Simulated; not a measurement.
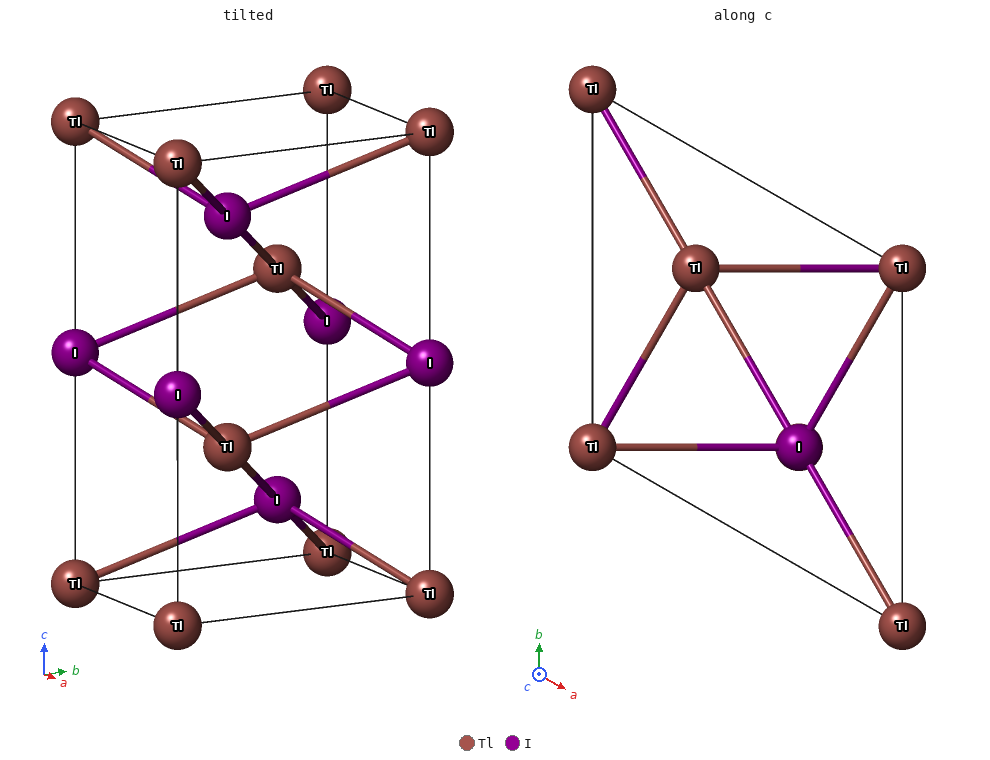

The crystal in a ball-and-stick representation, seen slightly off an axis and along the c axis. The frame is the conventional unit cell; atoms at its boundary are shown with their periodic copies.

TlI, space group R-3m (No. 166), a = 5.895 Å, b = 5.895 Å, c = 7.522 Å, α = 90.00°, β = 90.00°, γ = 120.00°. Its origin is a structure type filled with these elements by a generator (whether the compound takes this form wasn't checked). The cell was then strained or its atoms displaced on purpose. It went into a calculation with the program.

This one geometry was computed with an electronic-structure code (DFT, plane waves, PAW) at three levels of theory: PBE, r2SCAN and HSE06. It was relaxed with r2SCAN and then strained.

> How does the band gap change with the level of theory?

PBE: a gap of 1.56 eV, indirect; r2SCAN: a gap of 1.90 eV, indirect; HSE06: a gap of 2.19 eV, indirect.

> Collect the results in a table.

| level | cutoff (eV) | k-mesh of the run's cell | gap (eV) | pressure (GPa) |
| --- | --- | --- | --- | --- |
| PBE | 420 | 6×6×6 | 1.56 | 0.8 |
| r2SCAN | 500 | 6×6×6 | 1.90 | 0.3 |
| HSE06 | 420 | 4×4×4 | 2.19 | 0.7 |

Gaps are taken on the k-mesh, the band path or extra points of each run.

Wall time of the runs with 2 atoms in the input: PBE single point, 5.3 s; r2SCAN single point, 9.9 s; HSE06 single point, 2.5 min. They ran on 4 threads (processor not recorded). The times give a sense of scale, and aren't a controlled comparison. The program was a development build.
